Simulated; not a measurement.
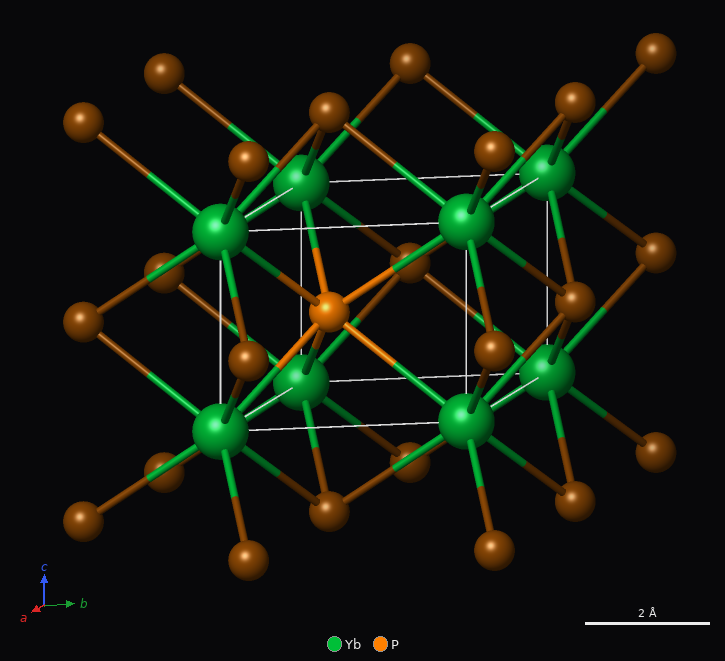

View slightly off an axis, drawn as a ball-and-stick model. The parallelepiped is the conventional unit cell. Bonds that leave the box are completed with the atoms at their other ends, in fainter colours.

YbP, tungsten carbide (WC) type, space group P-6m2 (No. 187), a = 4.068 Å, b = 4.068 Å, c = 3.309 Å, α = 90.00°, β = 90.00°, γ = 120.00°. The model was built from a structure type filled with these elements by a generator (whether the compound takes this form wasn't checked). Earlier steps of the study, as a rule a relaxation of our own, may have changed the cell and positions, so they can lie some per cent off the listed ones. A calculation with the program used it as input.

This one geometry was computed with an electronic-structure code (DFT, plane waves, PAW) at four levels of theory: PBEsol, r2SCAN, LDA and PBE with spin-orbit coupling.

> Which level gives the highest pressure at this volume, and what does that say about its equilibrium volume?

Highest: r2SCAN (-0.8 GPa) and PBE with spin-orbit coupling (-0.5 GPa), which points to the largest equilibrium volume. Lowest, with the smallest volume: LDA (-5.1 GPa). Levels within 0.5 GPa of each other can't be told apart.

> How does the band gap change with the level of theory?

All levels give a metal.

> Collect the results in a table.

| level | cutoff (eV) | k-mesh of the run's cell | gap (eV) | pressure (GPa) | absolute moment (μB/atom) |
| --- | --- | --- | --- | --- | --- |
| PBEsol | 420 | 10×10×10 | metal | -3.0 | 0.16 |
| r2SCAN | 500 | 10×10×10 | metal | -0.8 | 0.21 |
| LDA | 420 | 10×10×10 | metal | -5.1 | 0.15 |
| PBE with spin-orbit coupling | 420 | 10×10×10 | metal | -0.5 | 0.15 |

Gaps are taken on the k-mesh, the band path or extra points of each run.

Wall time of the runs with 2 atoms in the input: PBEsol single point, 11 s; LDA single point, 12 s; r2SCAN single point, 65 s; PBE single point with spin-orbit coupling, 3.1 min. They ran on 2 threads of Arm Neoverse V2. Launch command: `dft run input.yaml --threads 2 --pin off --max-ram 2662MiB --backend cpu --events-out ev --progress --plain --runs-dir out`. The times give a sense of scale, and aren't a controlled comparison. The hosts were shared, so the times are rough. The program was a development build.
